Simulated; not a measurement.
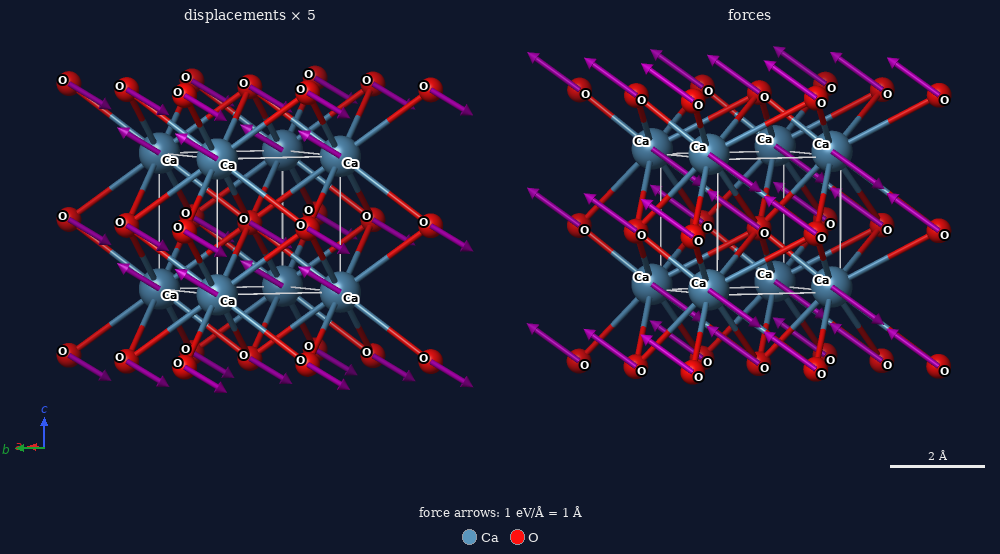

Left: a crystal of CaO (built on the CsCl type), with purple arrows for the displacements applied to it (without the part that the change of the cell carries along). Right: the displaced structure with the computed forces. Besides, the cell is strained by +0.7 % roughly along [2 −3 0], −0.1 % along [1 1 −3], −0.9 % roughly along [2 1 1] (volume −0.3 %). Style: ball-and-stick. Shown: the cell of the calculation, from a free direction.

Level of theory: DFT r2SCAN, scalar-relativistic, plane waves, PAW. (plane-wave cutoff 500 eV; k-point mesh 8 × 8 × 8; occupations gaussian; smearing width 0.05 eV; no spin polarisation)

Where do the forces point?

Answer. Atoms are displaced by 0.21 Å relative to the cell: Ca 0.21 Å along [1 3 2], O 0.21 Å along [−1 −3 −2]. No relaxation follows. Some distances before and after: Ca–O 2.514 → 2.102 to 2.897 Å. The space group (tolerance 0.01 Å) goes from Pm-3m (No. 221) to P1 (No. 1). It costs 99.1 meV per atom. Pressure: 0.0 GPa before, 9.9 GPa after. The principal stresses (compression positive) are 20.0 GPa along [1 1 1], 7.2 GPa along [3 −1 −2], 2.5 GPa roughly along [0 1 −1]. The largest forces, 1.4 eV/Å, act on Ca and O; on the O atom it points along [2 3 3]. The forces point straight back along the displacements (cosine −0.98).

Time and hardware: of two timed runs behind this (r2SCAN single point; inputs of 2 atoms), the shorter took 1.2 s of wall time and the longer 9.5 s, on 2 threads of Arm Neoverse V1. Launch command: `dft run input.yaml --threads 2 --pin off --max-ram 2662MiB --backend cpu --events-out ev --progress --plain --runs-dir out`. The hosts were shared, and the program was a development build.
